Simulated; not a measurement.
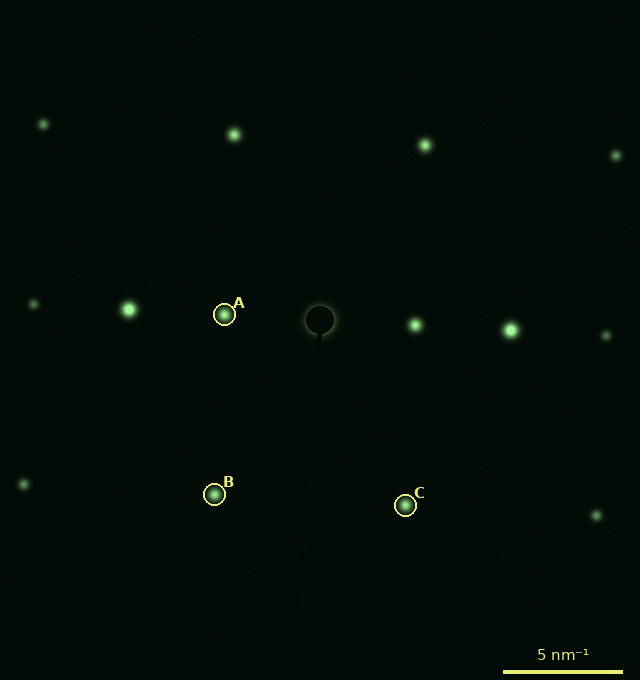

Computed electron diffraction pattern, 200 kV, single scattering only, B = 0.5 Å². The zone axis points towards the electron source and the pattern is seen from the source side.

Crystal: Co, space group P6/mmm (No. 191), a = 4.02 Å, c = 2.48 Å (hexagonal axes). Structure: the end point of a relaxation with DFT, BLYP, plane waves (420 eV) with PAW, scalar-relativistic; the starting structure was generated, so it need not be a known form of this composition.

Spot A is indexed 0 0 -1 and spot B -1 3 -1.

**Give hkl for C.**

C = −2A + B = -1 3 1 (d = 1.162 Å).

**Find the zone axis.**

The cross product of A and B is parallel to [310]; every spot obeys hu + kv + lw = 0.

**What are the spacings of A and B and the angle between them?**

d(A) = 2.480 Å, d(B) = 1.162 Å, and the angle is 62.1°.

Run time: the BLYP relaxation behind this (3 atoms in its input) took 59 s (wall time) on 2 threads (processor not recorded). The program was a development build.
